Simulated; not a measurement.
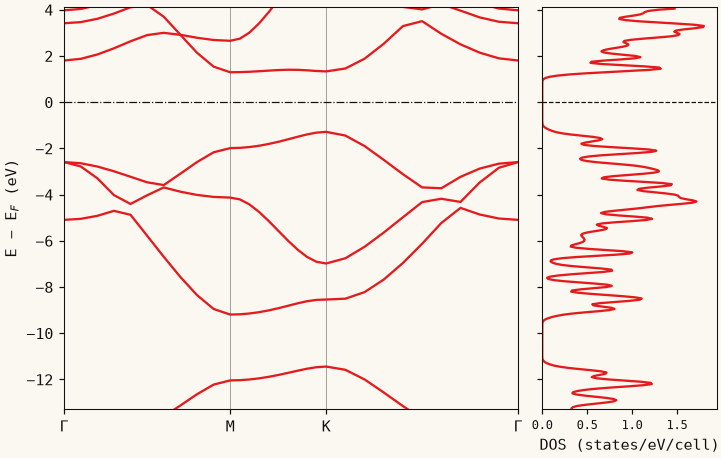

Band structure and density of states of SiC (slab), 2 atoms in the cell, honeycomb monolayer type. Computed with an electronic-structure code: DFT, PBE, plane waves, PAW, no spin polarisation, 12×12×1 k mesh. Energies are counted from the Fermi level. The curve is built from the levels of the k mesh with Gaussians 0.3 eV wide, which also blur the band edges.

The bands leave a gap. The gap along this path is 2.58 eV, from the valence-band top at K to the conduction-band bottom at M; the smallest direct gap, at K, is only slightly larger at 2.62 eV. The top valence level at K is a single band, not degenerate (spin aside). The top valence band spans 2.4 eV and the lowest conduction band 2.2 eV. The direct gaps are 3.28 eV at M, 4.40 eV at Γ and 2.62 eV at K.

The PBE band structure behind this (2 atoms in its input) took 3 s of wall time on 2 threads of AMD EPYC 7R13 (Zen 3), with a peak memory of 0.56 GiB. The host was shared, so the time is rough. The program was a development build.
